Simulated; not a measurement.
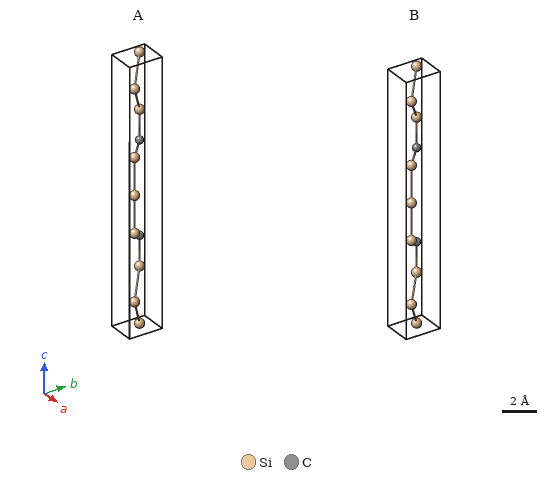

Two geometries of a crystal of Si₄C (a generated structure, set up in P-6m2), drawn at one scale. One is the start of a relaxation, the other its converged end. Style: ball-and-stick. Shown: the cell of the calculation, slightly off an axis.

Theory: DFT PBE, scalar-relativistic, plane waves, PAW. (plane-wave cutoff 420 eV; k-point mesh 12 × 12 × 4; occupations gaussian; smearing width 0.1 eV; no spin polarisation; cell and atoms relaxed; force threshold 0.01 eV/Å; at most 80 steps)

> Which one is relaxed?

Structure B is the relaxed one. The largest moves relative to the cell, 0.21 Å, are those of Si atoms. Largest moves by element: Si 0.21 Å, C 0.12 Å. Cell: a = b 3.079 → 3.195 Å (+3.8 %), c 17.023 → 16.113 Å (−5.3 %). Volume +1.9 %. Some distances before and after: Si–Si 2.504 → 2.377 Å, C–Si 1.880 → 1.938 Å, Si–Si 2.555 → 2.503 Å, Si–Si 2.380 → 2.357 Å. Among the angles between lasting bonds that change: Si–Si–Si 90.7° → 81.6°, Si–Si–Si 75.9° → 84.4°, Si–Si–Si 91.8° → 85.1°. The space group stays P-6m2 (No. 187). Over 11 accepted moves (15 points after the start) the energy falls by 0.169 eV per cell of the calculation. Largest force component: 0.2 eV/Å at the start, 0.0012 eV/Å at the end. Pressure: 0.04 GPa at the start and 0.00 GPa at the end. The line search rejected the trial steps at points 7, 9 of the run, counted from 0. The SCF was repeated twice at an unchanged geometry on a basis and grid sized afresh for the cell, which shifted the energy by 5.5 meV per cell of the calculation at most.

Cost: the PBE cell relaxation behind this (10 atoms in its input) took 4.5 min on one thread of Intel Xeon Platinum 8488C (Sapphire Rapids), with a peak memory of 0.56 GiB. Launch command: `dft run input.yaml --threads 1 --pin off --max-ram 2560MiB --backend cpu --events-out ev --progress --plain --runs-dir out`. The host was shared, and the program was a development build.
